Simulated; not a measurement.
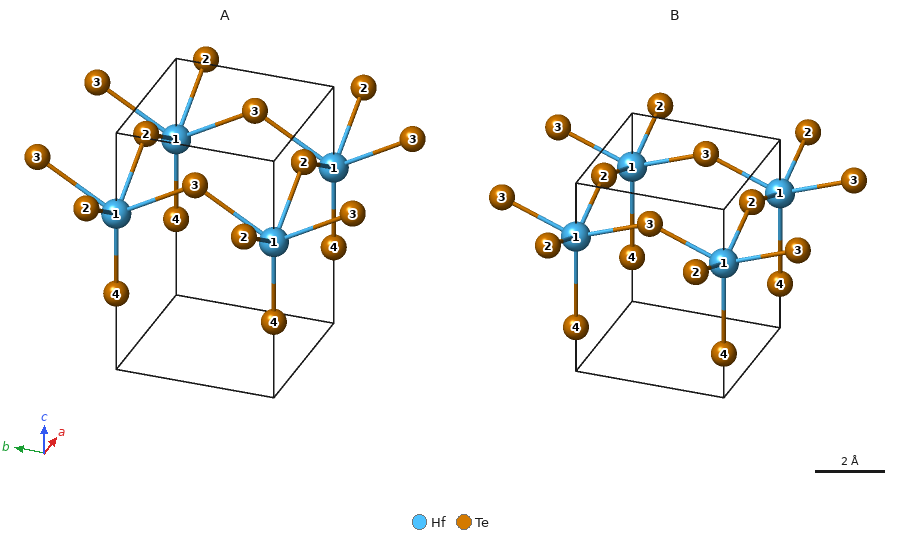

Two geometries of solid HfTe3 (a generated structure, set up in P4mm) (coarse preliminary run), drawn at one scale. One is the start of a relaxation, the other its converged end. The picture is a ball-and-stick view of the cell of the calculation, seen from a free direction.

All numbers below come from DFT PBE, scalar-relativistic, plane waves, PAW. Set-up: plane-wave cutoff 420 eV; k-point mesh 4 × 4 × 4; occupations gaussian; smearing width 0.1 eV; no spin polarisation; cell and atoms relaxed; force threshold 0.04 eV/Å; at most 70 steps.

Which of the two is the end point?

Answer. Structure A is the relaxed one. The energy falls by 3.793 eV per cell of the calculation in 13 accepted moves (15 points after the start). The largest force component goes from 7.1 to 0.036 eV/Å. The pressure goes from 20.62 to 0.05 GPa. At 2 points the geometry stayed and the basis and grid were re-selected for the new cell (energy shift of 38.2 meV per cell of the calculation at most each time). The atom that moves furthest relative to the cell is Te4 (0.68 Å along +c). Largest moves by element: Te 0.68 Å, Hf 0.45 Å. Cell: a = b 4.623 → 4.926 Å (+6.6 %), c 6.239 → 7.841 Å (+25.7 %). Volume +42.7 %. Some distances before and after: Te2–Te4 3.313 → 4.514 Å, Hf1–Te2 2.467 → 2.839 Å, Hf1–Te4 3.002 → 2.646 Å. Bond angles that change, for instance: Te2–Hf1–Te2 139.0° → 120.3°, Hf1–Te3–Hf1 139.0° → 120.3°, Te2–Hf1–Te4 110.5° → 119.8°. The space group stays P4mm (No. 99). Cost: 3.4 min on 1 thread of Arm Neoverse V1, on a shared host, peak memory 0.45 GiB.

Limits of the set-up: without a dispersion correction the spacing of layers or molecules that only dispersion holds together is unreliable.
